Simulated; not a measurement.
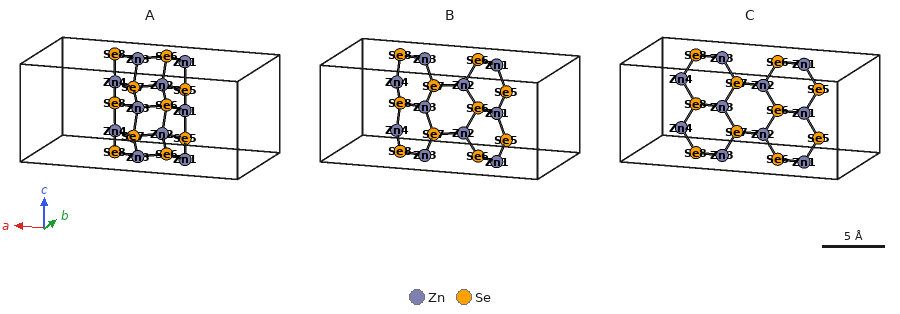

3 geometries from one relaxation of a wire of composition ZnSe, in shuffled order. The picture is a ball-and-stick view of the 2 repeat of the cell, with the vacuum cut short, seen from a free direction.

Case: zigzag ribbon, 4 formula units a period, edge spins opposed.

Level of theory: DFT PBE, scalar-relativistic, plane waves, PAW. (plane-wave cutoff 420 eV; k-point mesh 1 × 1 × 13; occupations gaussian; smearing width 0.05 eV; collinear spin; cell relaxed at fixed a, b, alpha, beta, gamma; force threshold 0.02 eV/Å; at most 45 steps)

> Order the frames from highest to lowest energy.

C, B, A. They are steps 0, 14, 28, at +1.943 eV per cell of the calculation, +1.486 eV per cell of the calculation relative to the last. The largest move relative to the centre of the atoms is that of Zn4, 2.96 Å. By element the largest moves are Zn 2.96 Å, Se 2.72 Å. Along the periodic axis the drawn cell goes c 8.178 → 8.187 Å (+0.1 %). Near-neighbour distances that change, for instance: Zn4–Se7 4.727 → 2.498 Å, Zn3–Se6 4.727 → 2.533 Å, Zn2–Se5 4.727 → 2.543 Å, Zn2–Se6 2.371 → 2.568 Å. New near contacts form, among them: Zn2–Se5 (4.73 → 2.54 Å), Zn3–Se6 (4.73 → 2.53 Å), Zn4–Se7 (4.73 → 2.50 Å). Bond angles that change, for instance: Zn1–Se6–Zn2 119.2° → 67.2°, Zn3–Se8–Zn4 119.2° → 69.3°, Zn2–Se7–Zn3 119.2° → 69.7°. Over 25 accepted moves (28 points after the start) the energy falls by 1.943 eV per cell of the calculation. The largest force component goes from 0.76 to 0.013 eV/Å. The line search rejected the trial steps at points 6, 25 of the run, counted from 0. The SCF was repeated once at an unchanged geometry on a basis and grid sized afresh for the cell, which shifted the energy by 0.1 meV per cell of the calculation at most. The program noted that the starting moments weren't kept. Cost: 7.1 min on 4 threads of AMD EPYC 9R45 96-Core Processor (Zen 5), on a shared host, peak memory 2 GiB.
